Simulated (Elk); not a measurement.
**Run report: K, single-point calculation**

The run: single-point calculation of K (2 atoms in the cell). Method and program: DFT, PBE, all-electron APW+lo, core hole, Dirac cores, scalar-relativistic bands, no spin polarisation (Elk 11.2.3 (patched build)).

The structure was built on a prototype by a generator; it need not be a known phase. It belongs to a series of runs on one base structure; here: hole of 1 electron in 2s of atom 1 (K); settings varied at random: nxoapwlo 1, stype 1.

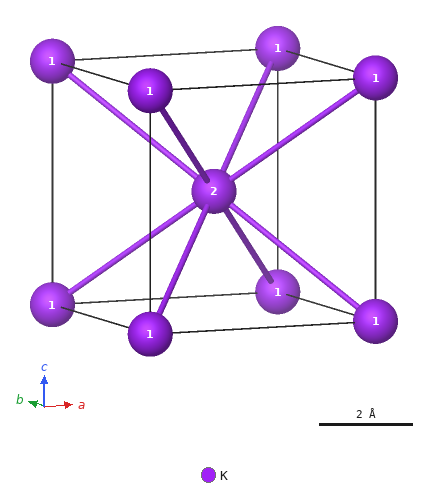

Fig. 1: The input geometry (ball-and-stick view of the cell of the calculation, seen slightly off an axis; atoms are numbered from 1 in the order of the input).

### Input file (elk.in)
```
tasks
  0

xctype
  20

rgkmax
  7.0

gmaxvr
  12.0

lmaxapw
  8

lmaxo
  6

lmaxi
  3

nrmtscf
  1.5

nempty
  5

epspot
  1e-06

epsengy
  1e-05

maxscl
  120

lradstp
  4

swidth
  0.003

nxoapwlo
  1

stype
  1

sppath
  './'

avec
  9.98421297210 0.00000000000 0.00000000000
  0.00000000000 9.98421297210 0.00000000000
  0.00000000000 0.00000000000 9.98421297210

atoms
  2
  'K_h1.in'
  1
  0.000000000000 0.000000000000 0.000000000000   0.000 0.000 0.000
  'K.in'
  1
  0.500000000000 0.500000000000 0.500000000000   0.000 0.000 0.000

ngridk
  5 5 5
```

Hardware: 1 thread of Arm Neoverse V1, 24 GiB of memory available, shared host.

Launched with:
```bash
OMP_NUM_THREADS=1 elk
```

### Standard output
```
┌─────────────────────────────────┐
│ Elk code version 11.2.3 started │
└─────────────────────────────────┘

Info(readinput): the functional depends on the density's gradient
 twice the muffin-tin radial points are taken where nrmtscf is not given

┌──────────────────┐
│ Current task : 0 │
└──────────────────┘

┌──────────────────┐
│ Elk code stopped │
└──────────────────┘
```

### INFO.OUT (set-up, first and last loops)
```
┌─────────────────────────┐
│ Elk code version 11.2.3 │
└─────────────────────────┘

All units are atomic (Hartree, Bohr, etc.)

┌─────────────────────────────────────────────────┐
│ Ground-state run starting from atomic densities │
└─────────────────────────────────────────────────┘

Lattice vectors :
   9.984212972       0.000000000       0.000000000
   0.000000000       9.984212972       0.000000000
   0.000000000       0.000000000       9.984212972

Reciprocal lattice vectors :
  0.6293120274       0.000000000       0.000000000
   0.000000000      0.6293120274       0.000000000
   0.000000000       0.000000000      0.6293120274

Unit cell volume      :    995.2713646
Brillouin zone volume :   0.2492287252

Muffin-tin inner radius fraction :   0.1000000000E-01

Nuclei treated as point charges

Species : 1 (K_h1)
 parameters loaded from : K_h1.in
 name : potassium
 nuclear charge    :   -19.00000000
 electronic charge :    19.00000000
 atomic mass :    71271.84090
 muffin-tin radius :    2.640000000
 number of radial points in muffin-tin :    749
 inner part over the whole radius :   0.9932959291E-02
 number on inner part of muffin-tin    :    533
 approximate nuclear radius :   0.6514746337E-04
 number of mesh points to nuclear radius :    252
 atomic positions (lattice), magnetic fields (Cartesian) :
  1 :   0.00000000  0.00000000  0.00000000    0.00000000  0.00000000  0.00000000

Species : 2 (K)
 parameters loaded from : K.in
 name : potassium
 nuclear charge    :   -19.00000000
 electronic charge :    19.00000000
 atomic mass :    71271.84090
 muffin-tin radius :    2.640000000
 number of radial points in muffin-tin :    749
 inner part over the whole radius :   0.9932959291E-02
 number on inner part of muffin-tin    :    533
 approximate nuclear radius :   0.6514746337E-04
 number of mesh points to nuclear radius :    252
 atomic positions (lattice), magnetic fields (Cartesian) :
  1 :   0.50000000  0.50000000  0.50000000    0.00000000  0.00000000  0.00000000

Total number of atoms per unit cell :    2
Total muffin-tin volume :    154.1453349
 ratio of muffin-tin to unit cell volume :   0.1548776950

Spin treatment :
 spin-unpolarised

Number of Bravais lattice symmetries :   48
Number of crystal symmetries         :   48
Crystal has inversion symmetry
Real symmetric eigensolver will be used

k-point grid :      5     5     5
k-point offset :    0.000000000       0.000000000       0.000000000
k-point set is reduced with full crystal symmetry group
Total number of k-points :       10

Muffin-tin radius times maximum |G+k| :    7.000000000
 using average radius
Maximum |G+k| for APW functions       :    2.651515152
Maximum (1/2)|G+k|²                   :    3.515266299
Maximum |G| for potential and density :    12.00000000
Constant for pseudocharge density :    8
 order of it for each species :   15  15
 order of it for pair densities of each species (exact exchange by exxq0 0: 15) :   10  10
Radial integration step length :    4

G-vector grid sizes :     40    40    40
Number of G-vectors :    28991

Maximum angular momentum used for
 APW functions            :    8
 outer part of muffin-tin :    6
 inner part of muffin-tin :    3

Total nuclear charge    :   -38.00000000
Total core charge       :    19.00000000
Total valence charge    :    19.00000000
Total excess charge     :    0.000000000
Total electronic charge :    38.00000000

Effective Wigner radius, rₛ :    1.842283381

Number of empty states         :     10
Total number of valence states :     20
Total number of core states    :     20

Third-order local-orbitals added for an l without core states : T
Total number of local-orbitals :     36

Exchange-correlation functional :     20     0     0
 Perdew-Burke-Ernzerhof, Phys. Rev. Lett. 77, 3865 (1996)
 gradient requirement :    1
 generalised gradient approximation (GGA)

Smearing type :    1
 Methfessel-Paxton order 1, Phys. Rev. B 40, 3616 (1989)
Smearing width :   0.3000000000E-02
Effective electronic temperature (K) :    947.3250744

Mixing type :    3
 Broyden mixing, J. Phys. A: Math. Gen. 17, L317 (1984)

Kohn-Sham potential initialised from atomic data

┌──────────────────────────────┐
│ Self-consistent loop started │
└──────────────────────────────┘

┌─────────────────┐
│ Loop number : 1 │
└─────────────────┘

Energies :
 Fermi                       :    -0.12965552378387E-01
 sum of occupied eigenvalues :     -704.20537509492
 electron kinetic            :      1199.1016213137
 core electron kinetic       :      1121.2567664271
 Coulomb                     :     -2324.5650126249
 Coulomb potential           :     -1816.8660200522
 nuclear-nuclear             :     -131.58405965437
 electron-nuclear            :     -2571.0713214576
 Hartree                     :      378.09036848708
 Madelung                    :     -1416.1320025987
 xc potential                :     -86.440976356445
 exchange                    :     -63.953948906449
 correlation                 :     -1.4917787400223
 total energy                :     -1190.9091189576

Charges :
 core                        :    19.00000000
 valence                     :    19.00000000
 interstitial                :    2.949102075
 muffin-tins (core leakage)
  species : 1 (K_h1)
   atom 1                    :    17.27616014     ( -0.6816560774E-06)
  species : 2 (K)
   atom 1                    :    17.77473779     ( -0.7491333456E-06)
 total in muffin-tins        :    35.05089793
 total calculated charge     :    38.00005833
 total charge                :    38.00000000
 error                       :   0.5833269805E-04

┌─────────────────┐
│ Loop number : 2 │
└─────────────────┘

Energies :
 Fermi                       :    -0.12648801718208E-01
 sum of occupied eigenvalues :     -704.18866403138
 electron kinetic            :      1198.8583088341
 core electron kinetic       :      1121.1032491874
 Coulomb                     :     -2324.5539406490
 Coulomb potential           :     -1816.8708728406
 nuclear-nuclear             :     -131.58405965437
 electron-nuclear            :     -2571.0441660066
 Hartree                     :      378.07428501198
 Madelung                    :     -1416.1185042287
 xc potential                :     -86.176100024893
 exchange                    :     -63.952780064467
 correlation                 :     -1.4917796952098
 total energy                :     -1191.1401915746

Charges :
 core                        :    19.00000000
 valence                     :    19.00000000
 interstitial                :    2.950590070
 muffin-tins (core leakage)
  species : 1 (K_h1)
   atom 1                    :    17.27443903     ( -0.6816544751E-06)
  species : 2 (K)
   atom 1                    :    17.77497090     ( -0.7491323437E-06)
 total in muffin-tins        :    35.04940993
 total calculated charge     :    38.00005795
 total charge                :    38.00000000
 error                       :   0.5795366243E-04

RMS change in Kohn-Sham potential (target) :   0.3391696545     (  0.1000000000E-05)
Absolute change in total energy (target)   :   0.2310726170     (  0.1000000000E-04)

[... loops left out ...]

┌──────────────────┐
│ Loop number : 14 │
└──────────────────┘

Energies :
 Fermi                       :     0.16301361487986E-01
 sum of occupied eigenvalues :     -702.86989740979
 electron kinetic            :      1198.5760524440
 core electron kinetic       :      1121.0089654001
 Coulomb                     :     -2323.9755934425
 Coulomb potential           :     -1816.8514701703
 nuclear-nuclear             :     -131.58405965437
 electron-nuclear            :     -2569.8967930627
 Hartree                     :      377.50525927456
 Madelung                    :     -1415.5498583574
 xc potential                :     -84.594479683435
 exchange                    :     -63.910488469906
 correlation                 :     -1.4926238054996
 total energy                :     -1190.8026532740

Charges :
 core                        :    19.00000000
 valence                     :    19.00000000
 interstitial                :    2.990029697
 muffin-tins (core leakage)
  species : 1 (K_h1)
   atom 1                    :    17.22396603     ( -0.6816076308E-06)
  species : 2 (K)
   atom 1                    :    17.78600427     ( -0.7490251033E-06)
 total in muffin-tins        :    35.00997030
 total calculated charge     :    38.00002130
 total charge                :    38.00000000
 error                       :   0.2129729425E-04

RMS change in Kohn-Sham potential (target) :   0.6440712536E-07 (  0.1000000000E-05)
Absolute change in total energy (target)   :   0.2786439609E-05 (  0.1000000000E-04)

Convergence targets achieved

┌──────────────────┐
│ Loop number : 15 │
└──────────────────┘

Energies :
 Fermi                       :     0.16301379500178E-01
 sum of occupied eigenvalues :     -702.86989682036
 electron kinetic            :      1198.5760523818
 core electron kinetic       :      1121.0089657745
 Coulomb                     :     -2323.9755928413
 Coulomb potential           :     -1816.8514698406
 nuclear-nuclear             :     -131.58405965437
 electron-nuclear            :     -2569.8967921256
 Hartree                     :      377.50525893866
 Madelung                    :     -1415.5498579210
 xc potential                :     -84.594479361542
 exchange                    :     -63.910488446660
 correlation                 :     -1.4926238089288
 total energy                :     -1190.8026527151

Charges :
 core                        :    19.00000000
 valence                     :    19.00000000
 interstitial                :    2.990029615
 muffin-tins (core leakage)
  species : 1 (K_h1)
   atom 1                    :    17.22396612     ( -0.6816075278E-06)
  species : 2 (K)
   atom 1                    :    17.78600426     ( -0.7490245881E-06)
 total in muffin-tins        :    35.00997039
 total calculated charge     :    38.00002130
 total charge                :    38.00000000
 error                       :   0.2129720060E-04

┌──────────────────────────────┐
│ Self-consistent loop stopped │
└──────────────────────────────┘

Wrote STATE.OUT
```

### File EVALCORE.OUT
```
Species :    1 (K_h1), atom :    1
 n =  1, l =  0, k =  1 :   -131.0051694
 n =  2, l =  0, k =  1 :   -13.98916339
 n =  2, l =  1, k =  1 :   -11.44781124
 n =  2, l =  1, k =  2 :   -11.33690417

Species :    2 (K), atom :    1
 n =  1, l =  0, k =  1 :   -129.2720378
 n =  2, l =  0, k =  1 :   -12.83107560
 n =  2, l =  1, k =  1 :   -10.20887745
 n =  2, l =  1, k =  2 :   -10.10257987
```

### File LINENGY.OUT
```
Species : 1 (K_h1), atom : 1
 APW functions :
  l = 0, energy derivative = 0 :   0.1500000000
  l = 0, energy derivative = 1 :   0.1500000000
  l = 1, energy derivative = 0 :   0.1500000000
  l = 1, energy derivative = 1 :   0.1500000000
  l = 2, energy derivative = 0 :   0.1500000000
  l = 2, energy derivative = 1 :   0.1500000000
  l = 3, energy derivative = 0 :   0.1500000000
  l = 3, energy derivative = 1 :   0.1500000000
  l = 4, energy derivative = 0 :   0.1500000000
  l = 4, energy derivative = 1 :   0.1500000000
  l = 5, energy derivative = 0 :   0.1500000000
  l = 5, energy derivative = 1 :   0.1500000000
  l = 6, energy derivative = 0 :   0.1500000000
  l = 6, energy derivative = 1 :   0.1500000000
  l = 7, energy derivative = 0 :   0.1500000000
  l = 7, energy derivative = 1 :   0.1500000000
  l = 8, energy derivative = 0 :   0.1500000000
  l = 8, energy derivative = 1 :   0.1500000000
 local-orbital functions :
  l.o. = 1, l = 0, energy derivative = 0 :   0.1500000000
  l.o. = 1, l = 0, energy derivative = 1 :   0.1500000000
  l.o. = 1, l = 0, energy derivative = 2 :   0.1500000000
  l.o. = 2, l = 1, energy derivative = 0 :   0.1500000000
  l.o. = 2, l = 1, energy derivative = 1 :   0.1500000000
  l.o. = 2, l = 1, energy derivative = 2 :   0.1500000000
  l.o. = 3, l = 0, energy derivative = 0 :   0.1500000000
  l.o. = 3, l = 0, energy derivative = 0 :   -1.487771100
  l.o. = 3, l = 0, energy derivative = 1 :   0.1500000000
  l.o. = 4, l = 1, energy derivative = 0 :   0.1500000000
  l.o. = 4, l = 1, energy derivative = 0 :  -0.8402414041
  l.o. = 4, l = 1, energy derivative = 1 :   0.1500000000
  l.o. = 5, l = 2, energy derivative = 0 :   0.3000000000
  l.o. = 5, l = 2, energy derivative = 1 :   0.3000000000
  l.o. = 5, l = 2, energy derivative = 2 :   0.3000000000
  l.o. = 6, l = 2, energy derivative = 0 :   0.3000000000
  l.o. = 6, l = 2, energy derivative = 1 :   0.3000000000
  l.o. = 6, l = 2, energy derivative = 2 :   0.3000000000
  l.o. = 6, l = 2, energy derivative = 3 :   0.3000000000

Species : 2 (K), atom : 1
 APW functions :
  l = 0, energy derivative = 0 :   0.1500000000
  l = 0, energy derivative = 1 :   0.1500000000
  l = 1, energy derivative = 0 :   0.1500000000
  l = 1, energy derivative = 1 :   0.1500000000
  l = 2, energy derivative = 0 :   0.1500000000
  l = 2, energy derivative = 1 :   0.1500000000
  l = 3, energy derivative = 0 :   0.1500000000
  l = 3, energy derivative = 1 :   0.1500000000
  l = 4, energy derivative = 0 :   0.1500000000
  l = 4, energy derivative = 1 :   0.1500000000
  l = 5, energy derivative = 0 :   0.1500000000
  l = 5, energy derivative = 1 :   0.1500000000
  l = 6, energy derivative = 0 :   0.1500000000
  l = 6, energy derivative = 1 :   0.1500000000
  l = 7, energy derivative = 0 :   0.1500000000
  l = 7, energy derivative = 1 :   0.1500000000
  l = 8, energy derivative = 0 :   0.1500000000
  l = 8, energy derivative = 1 :   0.1500000000
 local-orbital functions :
  l.o. = 1, l = 0, energy derivative = 0 :   0.1500000000
  l.o. = 1, l = 0, energy derivative = 1 :   0.1500000000
  l.o. = 1, l = 0, energy derivative = 2 :   0.1500000000
  l.o. = 2, l = 1, energy derivative = 0 :   0.1500000000
  l.o. = 2, l = 1, energy derivative = 1 :   0.1500000000
  l.o. = 2, l = 1, energy derivative = 2 :   0.1500000000
  l.o. = 3, l = 0, energy derivative = 0 :   0.1500000000
  l.o. = 3, l = 0, energy derivative = 0 :   -1.141216615
  l.o. = 3, l = 0, energy derivative = 1 :   0.1500000000
  l.o. = 4, l = 1, energy derivative = 0 :   0.1500000000
  l.o. = 4, l = 1, energy derivative = 0 :  -0.5214408237
  l.o. = 4, l = 1, energy derivative = 1 :   0.1500000000
  l.o. = 5, l = 2, energy derivative = 0 :   0.3000000000
  l.o. = 5, l = 2, energy derivative = 1 :   0.3000000000
  l.o. = 5, l = 2, energy derivative = 2 :   0.3000000000
  l.o. = 6, l = 2, energy derivative = 0 :   0.3000000000
  l.o. = 6, l = 2, energy derivative = 1 :   0.3000000000
  l.o. = 6, l = 2, energy derivative = 2 :   0.3000000000
  l.o. = 6, l = 2, energy derivative = 3 :   0.3000000000
```

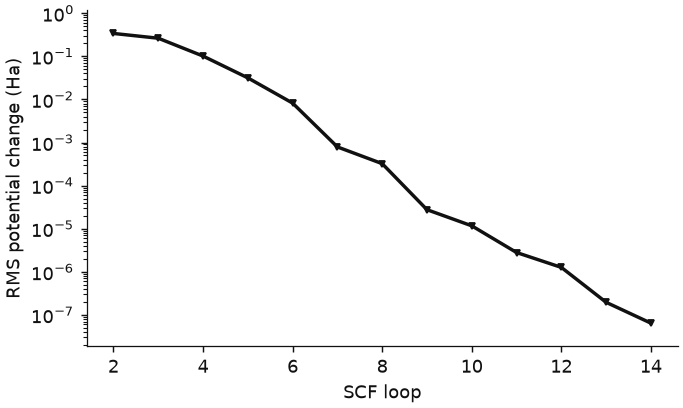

Fig. 2: Convergence of the self-consistent field: RMS potential change against the SCF loop. The residual falls at every step.

### Summary

```csv
quantity,value
outcome,converged
space group (tolerance 0.01 Å),Im-3m (229)
total energy,−1190.802653 hartree
Fermi energy,0.016301 hartree
wall time,11 s
peak memory,0.08 GiB
```

Settings chosen away from the usual ones: hole of 1 electron in 2s of atom 1 (K); settings drawn wide: nxoapwlo 1, stype 1.
